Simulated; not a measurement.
**Run report: Mg$_{3}$S$_{2}$, single-point calculation**

- system: Mg$_{3}$S$_{2}$ (P-3m1, 5 atoms in the cell)
- method: DFT PBE, scalar-relativistic, plane waves, PAW, no spin polarisation

The structure was built on a prototype by a generator; it need not be a known phase. It belongs to a series of runs on one base structure; here: anti-A-type sesquioxide type (P-3m1, No. 164). Figures and captions count atoms from 1; the log counts them from 0 in places.

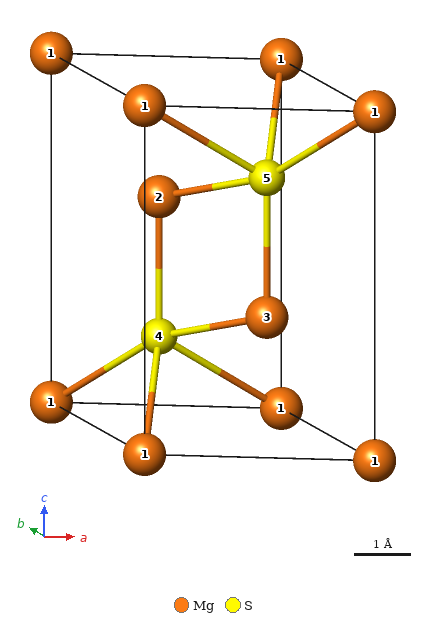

The input geometry (ball-and-stick view of the cell of the calculation, seen slightly off an axis; atoms are numbered from 1 in the order of the input). Near neighbours in the crystal (not all of them lie inside the picture): Mg has 6 S at 2.87 Å; Mg has 4 S at 2.50 to 2.58 Å; S has 7 Mg at 2.50 to 2.87 Å.

## The input
```yaml
crystal:
  lattice:
    - [4.1437779525, 0.0, 0.0]
    - [-2.0718889762, 3.5886169745, 0.0]
    - [0.0, 0.0, 6.4470453931]
  atoms:
    - { symbol: Mg, position: [0.0, 0.0, 0.0] }
    - { symbol: Mg, position: [0.3333333333, 0.6666666667, 0.645] }
    - { symbol: Mg, position: [0.6666666667, 0.3333333333, 0.355] }
    - { symbol: S, position: [0.3333333333, 0.6666666667, 0.245] }
    - { symbol: S, position: [0.6666666667, 0.3333333333, 0.755] }
basis:
  ecutwfc: 420
kpoints:
  mp_grid: { grid: [6, 6, 4] }
hamiltonian:
  xc: pbe
scf:
  occupations: { method: gaussian, width: 0.1 }
  lower_state_search: "off"
output:
  forces: true
  stress: true
  eigenvalues: true
```

Launched with:
```bash
dft run input.yaml --threads 1 --pin off --max-ram 2560MiB --backend cpu --events-out ev --progress --plain --runs-dir out
```

## The program's output
```
Engine: dft, x86_64-unknown-linux-gnu
Pseudopotentials: kind: paw
Pseudopotential: Mg, paw, valence charge 10, recommended cutoff 420 eV (normal), Mg.paw
Pseudopotential: S, paw, valence charge 6, recommended cutoff 420 eV (normal), S.paw
Functional definition: PBE
  parameter kappa = 0.804
  parameter beta = 0.06672455060314922
  exchange = pbe_x(kappa = kappa, mu = beta*pi^2/3)
  correlation = pbe_c(beta = beta)
Crystal: 5 atoms, lattice volume = 95.870 Å³
Basis set: ecut = 420 eV, 1857 PW (Γ), exchange–correlation on 60×60×90 points (8 copies of the dense FFT grid, shifted against one another)
Bands: 26, of which v1, the nominal top of the filled ones, is band 21 counted from 1 (20 counted from 0)
Symmetry: 12 space group operations
Space group: P-3m1 (ITA 164), of the structure as read, at distance tolerance 4.6e-5 Å
k-points: 24 of 144
Non-local potential: Mg, projectors of the file, l = 0: 3, l = 1: 2, l = 2: 1
Non-local potential: S, projectors of the file, l = 0: 2, l = 1: 2, l = 2: 2
PAW form: soft (Blöchl's): semilocal exchange-correlation on the pseudo side does not see the compensation charge
PAW one-centre angular grid: Mg, 110 points (default); XC on 64 Gauss nodes
PAW one-centre angular grid: S, 110 points (default); XC on 64 Gauss nodes
Initial density: superposition of atomic densities (neutral atoms: chi_scale 0, normalization atom), corrected by the library's trained network
Initial wavefunctions: pseudopotential atomic-orbital guess
Functional: x = pbe(κ = 0.804, μ = 0.2195149727645171), c = pbe(β = 0.06672455060314922)
SCF iter   1: F=—  HF=-7578.377316 eV  |F-HF|=—  |Δ(HF+E_count)|=         —  Δρ=3.35e-3  dr2=2.33e-2  ethr=1.77e-3  ⟨swp⟩=6.6  Hψ=2725  notcnv=0
preconditioner: auto → Kerker (q_TF=auto, 2.378 Å⁻¹)  [metal: Δε(μ)=0.085 eV  Ē_g=9.026 eV  σ=0.100 eV  W_gap=0.43  n_scr=22 (ndim 8)  ℏωp=16.1 eV  f_vac=0.000  D(μ)=3.81/eV (n_scr^D=34)]
SCF iter   2: F=—  HF=-7578.373758 eV  |F-HF|=—  |Δ(HF+E_count)|=   3.56e-3  Δρ=2.38e-3  dr2=1.15e-2  ethr=5.54e-5  ⟨swp⟩=1.4  Hψ=830  notcnv=0
SCF iter   3: F=—  HF=-7578.371601 eV  |F-HF|=—  |Δ(HF+E_count)|=   2.16e-3  Δρ=5.55e-4  dr2=6.11e-4  ethr=2.75e-5  ⟨swp⟩=2.0  Hψ=674  notcnv=0
SCF iter   4: F=—  HF=-7578.371446 eV  |F-HF|=—  |Δ(HF+E_count)|=   1.55e-4  Δρ=1.45e-4  dr2=2.66e-5  ethr=1.45e-6  ⟨swp⟩=2.1  Hψ=908  notcnv=0
SCF iter   5: F=—  HF=-7578.371578 eV  |F-HF|=—  |Δ(HF+E_count)|=   1.32e-4  Δρ=4.31e-5  dr2=6.62e-6  ethr=6.34e-8  ⟨swp⟩=2.0  Hψ=1077  notcnv=0
SCF iter   6: F=—  HF=-7578.371577 eV  |F-HF|=—  |Δ(HF+E_count)|=   4.88e-7  Δρ=1.70e-5  dr2=9.79e-7  ethr=1.58e-8  ⟨swp⟩=1.9  Hψ=645  notcnv=0
SCF iter   7: F=-7578.371577 eV  HF=-7578.371577 eV  |F-HF|=2.14e-8  |Δ(HF+E_count)|=   1.85e-7  Δρ=4.89e-6  dr2=4.39e-8  ethr=2.38e-10  ⟨swp⟩=4.2  Hψ=2736  notcnv=0
SCF 1 converged in 7 iterations: F = -7578.371577 eV  dr2 = 4.39e-8
  greatest PAW one-centre occupation: 1.000 electrons in one spin orbital (limit 2), on the Mg atom at site 2 (counted from 0), in its partial waves of l = 0
```

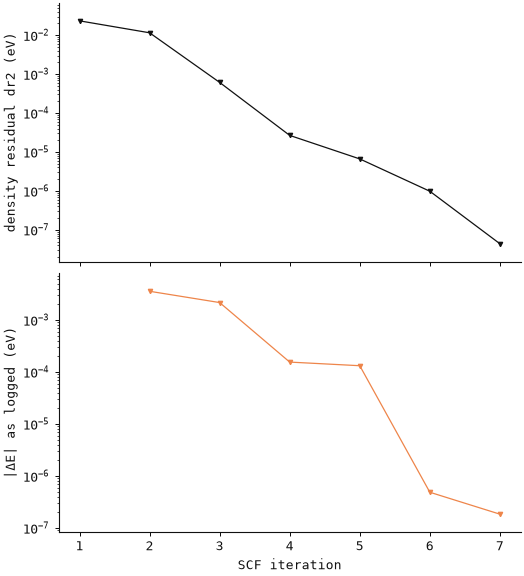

Convergence of the self-consistent field: density residual dr2 and size of the energy change against the SCF iteration. The residual falls at every step.

```
SCF converged after 7 iterations
Free energy (F): -7578.371577 eV
Harris-Foulkes:  -7578.371577 eV  (|F-HF|=2.14e-8)
Internal energy: -7578.351558 eV  (E = F + TS)
E sigma→0 (E₀):  -7578.361568 eV
Entropy (-TS):   -0.020019 eV (-4.004 meV/atom)
Fermi energy:    8.555391 eV
--- Per-component energies (eV) ---
  E_band       = -1028.448241
  E_kinetic    = 444.673869
  E_local      = -5077.888008  (includes V_loc(G=0)·N_el)
  E_nonlocal   = 345.617022
  E_hartree    = 1822.267719
  E_xc         = -283.223706
  E_vxc        = -289.906875  (∫ρ·V_xc dr)
  E_paw        = -2078.628395  (= ΣΔE_a)
  E_vpaw       = -95.477742  (= ΣTr[D̂ρ^β])
  E_aug_tail   = -0.000002  (compensation charges beyond the density's cutoff)
  E_ewald      = -2751.170057
  E_smearing   = -0.020019  (= −TS)
  E_closure    = -0.000000  (closes the sum)
  Σ components = -7578.371577   (vs F -7578.371577, Δ=0.00e0)
--- Forces (eV/Å), atoms counted from 1 ---
  atom   1  Mg    -0.00000000     0.00000000     0.00000000
  atom   2  Mg    -0.00000000     0.00000000     0.07563741
  atom   3  Mg     0.00000000    -0.00000000    -0.07563741
  atom   4  S     -0.00000000    -0.00000000    -0.10220249
  atom   5  S      0.00000000     0.00000000     0.10220249
  max |Σ_I F_I| component: 9.25e-18 eV/Å
--- Stress (GPa, compression-positive) ---
        5.676264       0.000000       0.000000
        0.000000       5.676264       0.000000
        0.000000       0.000000       6.259203
  P = ⅓ Tr σ = 5.8706 GPa (58.706 kbar)
--- Band table (eV; the first three rows and the last of 24) ---
  k-point 0: bands = ["-68.8645", "-68.8615", "-68.6458", "-35.6371", "-35.6233", "-35.6194", "-35.6194", "-35.6082", "-35.6082", "-35.4109", "-35.4024", "-35.4024", "-6.9655", "-6.1924", "0.9901", "3.6419", "3.6419", "4.1000", "4.1000", "4.5045", "6.4730", "8.0197", "10.7767", "10.7767", "11.8116", "11.8116"]
  k-point 1: bands = ["-68.8645", "-68.8615", "-68.6458", "-35.6371", "-35.6233", "-35.6194", "-35.6194", "-35.6082", "-35.6082", "-35.4109", "-35.4024", "-35.4024", "-6.8680", "-6.3232", "1.3567", "3.6177", "3.7044", "3.7044", "4.0308", "4.0308", "7.2760", "8.1283", "10.6664", "10.6664", "11.4312", "11.4677"]
  k-point 2: bands = ["-68.8645", "-68.8615", "-68.6458", "-35.6371", "-35.6232", "-35.6194", "-35.6194", "-35.6082", "-35.6082", "-35.4109", "-35.4024", "-35.4024", "-6.6414", "-6.5823", "2.2833", "2.3754", "3.8365", "3.8365", "3.8920", "3.8920", "8.0003", "8.1951", "10.6538", "10.6538", "10.9605", "11.1063"]
  k-point 23: bands = ["-68.8629", "-68.8629", "-68.6458", "-35.6341", "-35.6341", "-35.6223", "-35.6109", "-35.6109", "-35.6070", "-35.4108", "-35.4031", "-35.4031", "-6.1119", "-6.1119", "1.4480", "1.4480", "1.9515", "2.0596", "3.9087", "3.9087", "9.2190", "9.2190", "9.5892", "9.7169", "11.5848", "12.0214"]
```

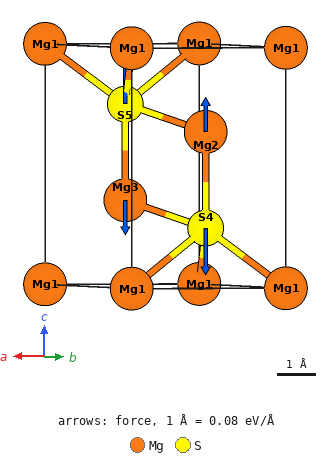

Forces on the atoms as blue arrows (ball-and-stick view of the cell of the calculation, seen at an oblique angle; atoms are numbered from 1 in the order of the input). The largest act on S4, S5 (0.10 eV/Å); Mg2, Mg3 (0.08 eV/Å). The geometry is not a stationary point of this energy.

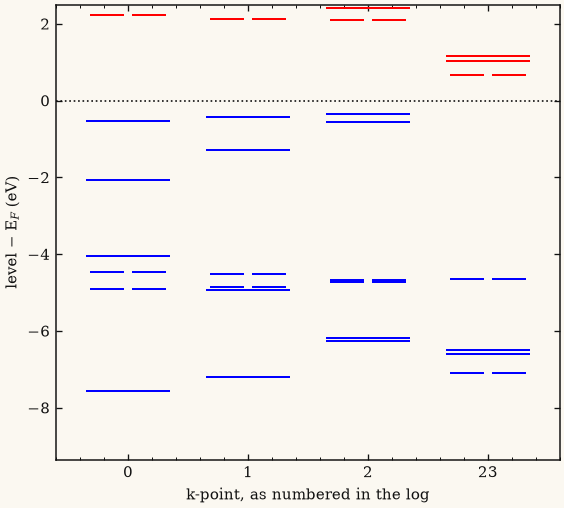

Kohn–Sham levels near the Fermi level (dotted) at the few k-points that the log prints; levels within 0.02 eV of each other stand side by side. The system is metallic on the full mesh.

## Results in brief

- outcome: converged
- space group (tolerance 0.01 Å): P-3m1 (164)
- electrons treated: 42
- free energy: −7578.3716 eV
- Fermi energy: 8.555 eV
- gap on the k-point mesh: none (metallic)
- pressure: 5.87 GPa
- largest force (length of the vector): 0.102 eV/Å
- hardware: 1 thread of Intel Xeon @ 2.50GHz (Skylake/Cascade Lake), 192 GiB of memory available, shared host
- wall time: 3.9 s
- peak memory: 0.41 GiB

## Notes

The cell is under a pressure of 5.9 GPa at this level, so it is not at its volume of zero pressure.
